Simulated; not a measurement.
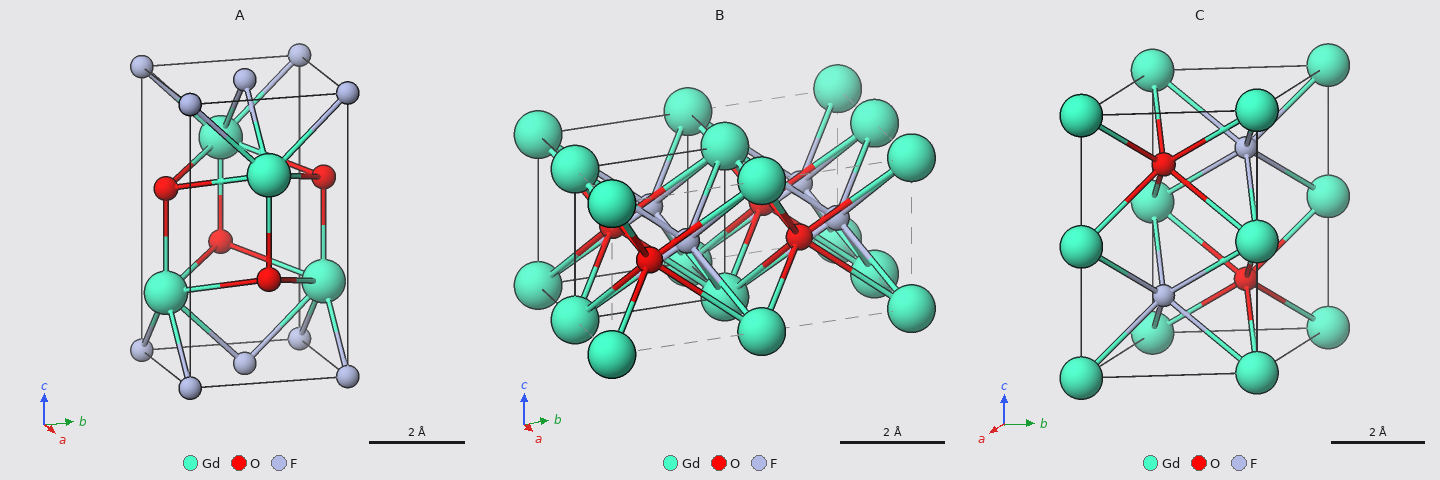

Three structures of GdOF, each relaxed to rest (conventional cells in solid outline, small ones repeated, each panel with its own scale). Method: DFT PBE, scalar-relativistic, plane waves, PAW, with collinear spins.

**What are the structures shown?**

A: PbFCl type, P4/nmm; B: 3 atoms a cell on a primitive hexagonal lattice, P-6m2; C: ZrBeSi type, P6_3/mmc.

**Rank them by energy, lowest first.**

A, then C (+1139 meV/atom) and B (+1157 meV/atom), energies at zero smearing.

**Collect the results in a table.**

| panel | structure | E − E(lowest) (meV/atom) | volume (Å³/atom) | gap (eV) |
| --- | --- | --- | --- | --- |
| A | P4/nmm | 0 | 12.6 | 2.40 |
| C | P6_3/mmc | 1139 | 12.5 | metal |
| B | P-6m2 | 1157 | 12.5 | metal |

Some of these may be structure types tried for this composition rather than known phases, and the most stable form need not be among them. Gaps are taken on the k-mesh, the band path or extra points of each run.

Time and hardware: 3 timed runs behind this (inputs of 3 to 6 atoms) took 1.8 to 3.7 min of wall time each, on one thread of Arm Neoverse V2. The hosts were shared, so the times are rough. The program was a development build.
